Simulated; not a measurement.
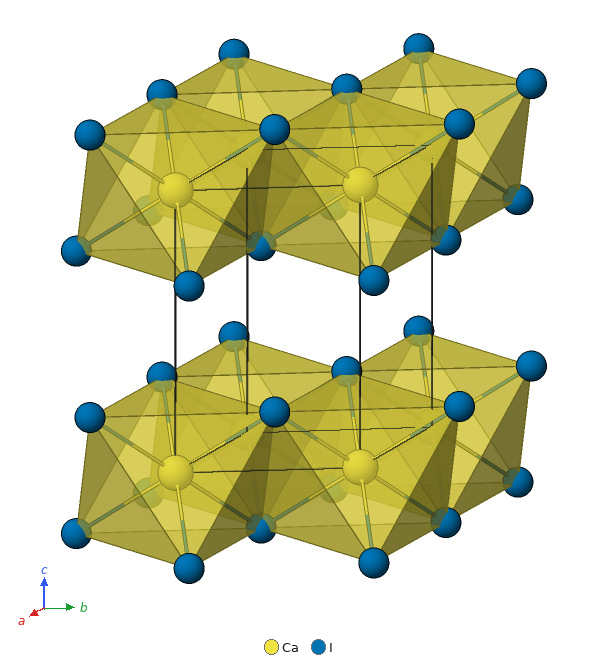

Crystal structure, polyhedral style, seen slightly off an axis. The parallelepiped is the conventional unit cell. Some atoms of the next cells are drawn as well.

CaI$_{2}$, cadmium iodide (CdI₂, 1T) type, space group P-3m1 (No. 164), a = 4.511 Å, b = 4.511 Å, c = 7.041 Å, α = 90.00°, β = 90.00°, γ = 120.00°. Provenance: a structure type filled with these elements by a generator (whether the compound takes this form wasn't checked). The cell was then strained or its atoms displaced on purpose. A calculation with the program used it as input.

This one geometry was computed with an electronic-structure code (DFT, plane waves, PAW) at three levels of theory: HSE06, r2SCAN and PBE.

> How does the band gap change with the level of theory?

PBE: a gap of 3.54 eV, indirect; r2SCAN: a gap of 4.01 eV, indirect; HSE06: a gap of 4.63 eV, indirect.

> Collect the results in a table.

| level | cutoff (eV) | k-mesh of the run's cell | gap (eV) | pressure (GPa) |
| --- | --- | --- | --- | --- |
| HSE06 | 420 | 6×6×4 | 4.63 | 0.3 |
| r2SCAN | 500 | 6×6×4 | 4.01 | 0.2 |
| PBE | 420 | 6×6×4 | 3.54 | 0.6 |

Gaps are taken on the k-mesh or band path of each run.

Wall-clock times with 3 atoms in the input: PBE single point, 1.9 s; r2SCAN single point, 4 s; HSE06 single point, 1.7 min. They ran on 4 threads (processor not recorded). Each time covers all that its run computed. The program was a development build.
